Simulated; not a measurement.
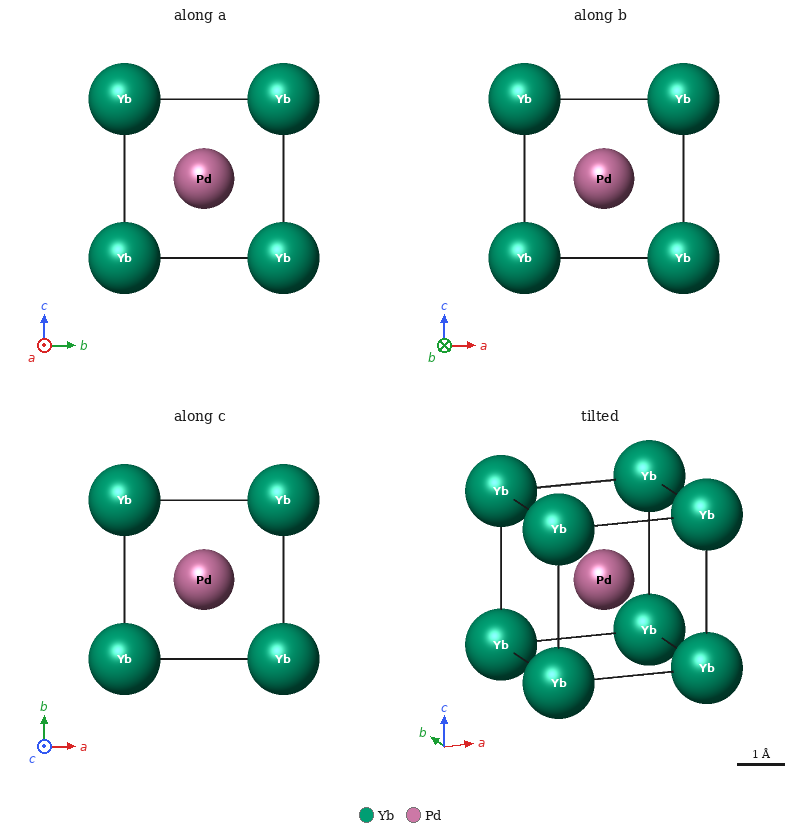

This spheres-only model is shown along the a axis, along the b axis, along the c axis and slightly off an axis. The parallelepiped is the conventional unit cell.

Lattice parameters: a = 3.417 Å, b = 3.417 Å, c = 3.417 Å, α = 90.00°, β = 90.00°, γ = 90.00°. Put a along x and b in the xy plane.

Question: Write down what is shown as a POSCAR file.

Answer:
```
Yb Pd
1.0
     3.417    0.000    0.000
     0.000    3.417    0.000
     0.000    0.000    3.417
Yb Pd
1 1
Direct
  0.0000 0.0000 0.0000
  0.5000 0.5000 0.5000
```

The initial geometry was a structure type known for this compound. The cell was then strained or its atoms displaced on purpose. The program was used for an electronic-structure calculation on it.

The r2SCAN single point behind this (2 atoms in its input) took 12 s of wall time on 2 threads (processor not recorded). The program was a development build.
